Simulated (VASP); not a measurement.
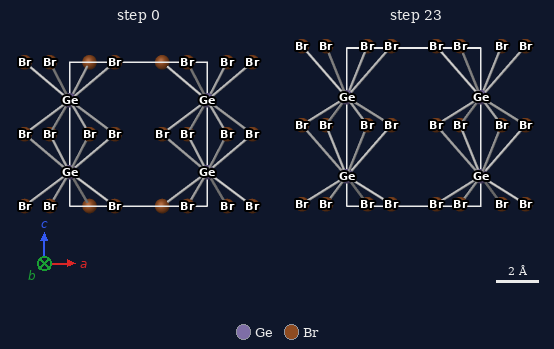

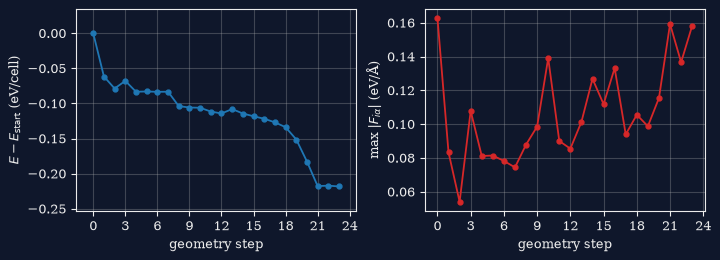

First and last geometry of a relaxation of a crystal of GeBr4 (a generated structure, set up in P4cc), with the history of the run. The picture is a ball-and-stick view of the cell of the calculation, seen along the b axis.

The run lets cell and atoms move.

These are results of VASP, Kohn-Sham DFT of a periodic cell, PBE, VASP PAW PBE potentials, recommended, not measurements.

Input file:
```
SYSTEM = GeBr4
PREC     = Normal         ! precision mode
ENCUT    = 520            ! plane-wave cutoff, eV
EDIFF    = 1E-4           ! SCF threshold, eV
ISMEAR   = 0              ! smearing method
SIGMA    = 0.15           ! smearing width, eV
LREAL    = Auto         
LASPH    = .TRUE.         ! aspherical terms in the spheres
NELM     = 60             ! most SCF steps
ALGO     = Fast           ! electronic algorithm
ISIF     = 3              ! what is computed and relaxed
LWAVE    = .FALSE.        ! write WAVECAR
LCHARG   = .FALSE.        ! write CHGCAR
GGA      = PE             ! functional
IBRION   = 2              ! ionic algorithm
NSW      = 24             ! ionic steps
EDIFFG   = -0.08          ! ionic threshold
```

Command:
```bash
cat potpaw_PBE.64/Ge_d/POTCAR potpaw_PBE.64/Br/POTCAR > POTCAR
mpirun -np 1 vasp_std > vasp.out
```

Read the history and describe the run.

The relaxation stopped without meeting its thresholds, so the last structure isn't shown to be converged. The largest moves relative to the cell, 0.36 Å, are those of Ge atoms. By element the largest moves are Ge 0.36 Å, Br 0.12 Å. Cell: a = b 6.580 → 6.417 Å (−2.5 %), c 6.877 → 7.560 Å (+9.9 %). Volume +4.5 %. Some distances before and after: Br–Ge 2.979 → 3.397 Å, Br–Ge 2.857 → 2.704 Å. Among the angles between lasting bonds that change: Br–Ge–Br 111.1° → 121.0°, Br–Ge–Br 71.3° → 76.0°. The space group stays P4cc (No. 103). Over 23 geometry steps the energy falls by 0.218 eV per cell of the calculation. Largest force component: 0.16 eV/Å at the start, 0.16 eV/Å at the end. Pressure: 0.91 GPa at the start and 0.87 GPa at the end.

| step | E − E(0), meV/atom | largest force component, eV/Å | pressure, GPa | volume, Å³/atom |
| --- | --- | --- | --- | --- |
| 0 | 0.00 | 0.1629 | 0.91 | 29.776 |
| 1 | -6.16 | 0.0833 | 0.28 | 30.510 |
| 2 | -7.87 | 0.0541 | -0.08 | 30.935 |
| 3 | -6.78 | 0.1078 | -1.05 | 31.794 |
| 4 | -8.33 | 0.0812 | -0.26 | 31.224 |
| 5 | -8.29 | 0.0814 | -0.82 | 31.353 |
| 6 | -8.34 | 0.0782 | -0.12 | 31.253 |
| 7 | -8.33 | 0.0744 | -0.55 | 31.303 |
| 8 | -10.38 | 0.0879 | -0.21 | 31.225 |
| 9 | -10.58 | 0.0986 | -0.11 | 31.179 |
| 10 | -10.61 | 0.1391 | -0.14 | 31.191 |
| 11 | -11.15 | 0.0900 | -0.07 | 31.030 |
| 12 | -11.43 | 0.0855 | 0.09 | 30.867 |
| 13 | -10.80 | 0.1013 | 0.71 | 30.545 |
| 14 | -11.43 | 0.1268 | 0.23 | 30.822 |
| 15 | -11.82 | 0.1118 | 0.04 | 30.885 |
| 16 | -12.18 | 0.1332 | 0.00 | 30.943 |
| 17 | -12.69 | 0.0940 | -0.08 | 31.060 |
| 18 | -13.38 | 0.1055 | -0.02 | 31.065 |
| 19 | -15.14 | 0.0988 | 0.16 | 31.080 |
| 20 | -18.28 | 0.1155 | 0.36 | 31.104 |
| 21 | -21.77 | 0.1593 | 1.04 | 31.130 |
| 22 | -21.71 | 0.1366 | 0.89 | 31.126 |
| 23 | -21.83 | 0.1582 | 0.87 | 31.129 |

The PBE cell relaxation behind this (10 atoms in its input) lasted 6.5 min of wall time on one MPI rank of Intel Xeon 6975P-C (Granite Rapids). The host was shared, so the time is rough.
